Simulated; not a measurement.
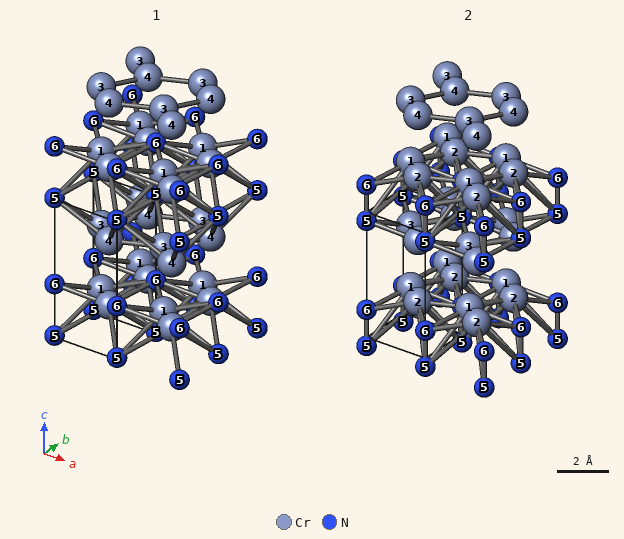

Two geometries of crystalline Cr2N (a generated structure, set up in P6mm) (coarse preliminary run), drawn at one scale. One is the start of a relaxation, the other its converged end. Style: ball-and-stick. Shown: the cell of the calculation, repeated 2 × 2 × 2 with one cell outlined, slightly off an axis.

Theory: DFT PBE, scalar-relativistic, plane waves, PAW. Settings: plane-wave cutoff 420 eV; k-point mesh 6 × 6 × 4; occupations gaussian; smearing width 0.1 eV; collinear spin; cell and atoms relaxed; force threshold 0.04 eV/Å; at most 70 steps.

Which of the two is the end point?

Structure 2 is the relaxed one. After 11 accepted moves (12 points after the start) the energy has fallen by 791 meV per atom. The largest force component goes from 1.2 to 0.012 eV/Å. Pressure: −26.50 GPa at the start and −0.21 GPa at the end. The SCF was repeated once at an unchanged geometry on a basis and grid sized afresh for the cell, which shifted the energy by 2.3 meV per atom at most. The largest move relative to the cell is that of N6, 0.85 Å along −c. By element the largest moves are N 0.85 Å, Cr 0.37 Å. The drawn cell changes as follows: a = b 4.021 → 3.786 Å (−5.8 %), c 5.621 → 5.109 Å (−9.1 %); the volume changes by −19.4 %. Among the contacts that change: N5–N6 2.100 → 1.470 Å, Cr3–N5 2.761 → 2.259 Å, Cr1–Cr3 2.997 → 2.609 Å, Cr1–N5 2.766 → 2.990 Å. The space group (tolerance 0.01 Å) goes from P6mm (No. 183) to P6/mmm (No. 191). The program noted that the starting moments weren't kept. The run took 4.6 min on 1 thread of Intel(R) Xeon(R) Processor @ 2.70GHz (shared host), peak memory 0.43 GiB.
